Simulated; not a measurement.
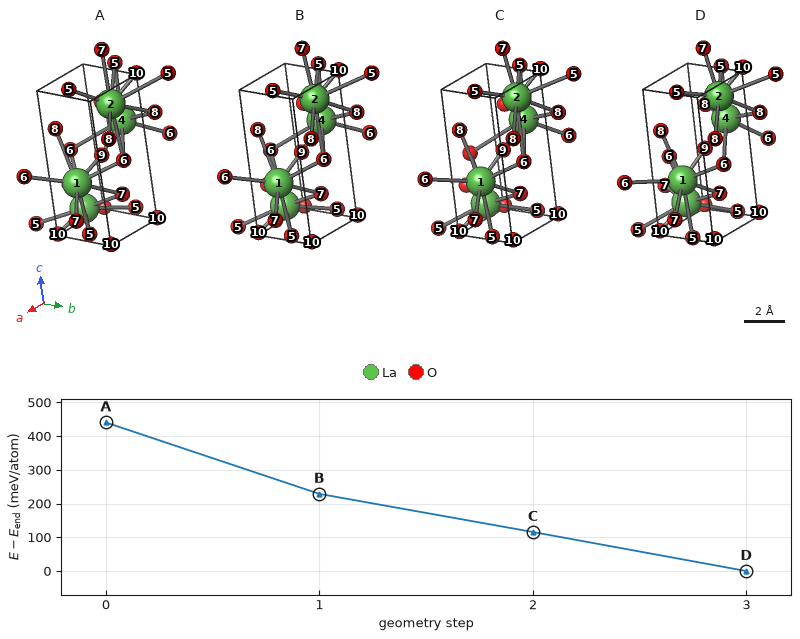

Frames of a relaxation of crystalline La2O3 (a generated structure, set up in P1) (coarse preliminary run), marked on the history of the run. The picture is a ball-and-stick view of the cell of the calculation, reduced to other axes, seen slightly off an axis. Lengths and directions refer to the drawn axes.

Theory: DFT PBE, scalar-relativistic, plane waves, PAW.

The input:
```yaml
crystal:
  lattice:
    - [5.0361843733, 0.0582185267, -0.0457042753]
    - [2.4562968852, -2.4258934451, 3.553703379]
    - [2.4634504347, -7.3941984184, -3.6401672435]
  atoms:
    - { symbol: La, position: [0.5673582084, 0.0895325422, 0.6226379899] }
    - { symbol: La, position: [0.1538287065, 0.5615484033, 0.133514781] }
    - { symbol: La, position: [0.8310896326, 0.4400131152, 0.8807478269] }
    - { symbol: La, position: [0.3840854638, 0.9749998256, 0.3382927319] }
    - { symbol: O, position: [0.4782608359, 0.1021358254, 0.9714385203] }
    - { symbol: O, position: [1.0259161575, 0.5264708587, 0.5062881066] }
    - { symbol: O, position: [0.2763699834, 0.6651856938, 0.7854378404] }
    - { symbol: O, position: [0.8486098622, 0.1050291343, 0.2695739348] }
    - { symbol: O, position: [0.4412836251, 0.5321046251, 0.5025627802] }
    - { symbol: O, position: [-0.0068024755, 0.0029799762, -0.0104945118] }
basis:
  ecutwfc: 420
kpoints:
  mp_grid: { grid: [6, 6, 6] }
hamiltonian:
  xc: pbe
scf:
  occupations: { method: gaussian, width: 0.2 }
  lower_state_search: "off"
output:
  forces: true
  stress: true
  eigenvalues: true
relax:
  adjacent_minimum: "off"
  f_tol: 0.025
  max_steps: 60
  cell: { stress_tol: 0.25 }
```

Command:
```bash
dft run input.yaml --threads 1 --pin off --max-ram 2560MiB --backend cpu --events-out ev --progress --plain --runs-dir out
```

**What happens along the run?**

The run was cut off at its time limit before the relaxation converged, so the last structure is only a point on the way. The energy falls by 441 meV per atom in 3 geometry steps. Largest force component: 3.7 eV/Å at the start, 2.9 eV/Å at the end. Pressure: −2.48 GPa at the start and 3.44 GPa at the end. O6 moves most relative to the cell: 0.52 Å along [3 0 −1]. Largest moves by element: O 0.52 Å, La 0.29 Å. The volume changes by −2.7 %, with a 4.955 → 4.800 Å (−3.1 %), b 5.037 → 5.032 Å (−0.1 %), c 8.602 → 8.625 Å (+0.3 %), α 73.7° → 71.7°, β 75.0° → 75.7°, γ 61.1° → 62.2°. Some distances before and after: La1–O6 3.666 → 2.932 Å, La3–O6 3.073 → 2.568 Å, La1–O7 3.020 → 2.554 Å, La1–La3 3.949 → 3.496 Å. New near contacts form: La1–O6 (3.67 → 2.93 Å). Bond angles that change, for instance: La3–O6–La4 119.4° → 137.3°, La1–O5–La2 129.5° → 111.8°, La1–O5–La3 86.8° → 70.4°. The space group stays P1 (No. 1). From step 0 to 1: La2 moves most (0.20 Å), volume −1.6 %, energy −212 meV per atom. From step 1 to 2: O6 moves most (0.19 Å), volume −1.0 %, energy −113 meV per atom. From step 2 to 3: O6 moves most (0.19 Å), energy −116 meV per atom.

```csv
step,"E − E(0), meV/atom","largest force component, eV/Å","pressure, GPa","volume, Å³/atom"
0,0.00,3.7111,-2.48,17.839
1,-211.78,1.8403,-0.37,17.555
2,-324.80,2.5472,2.10,17.373
3,-440.65,2.9143,3.44,17.363
```

Time and hardware: the PBE cell relaxation behind this (10 atoms in its input) was stopped at its time limit after 8.8 min of wall time on one thread of Intel Xeon Platinum 8488C (Sapphire Rapids), with a peak memory of 0.97 GiB. The host was shared, and the program was a development build.
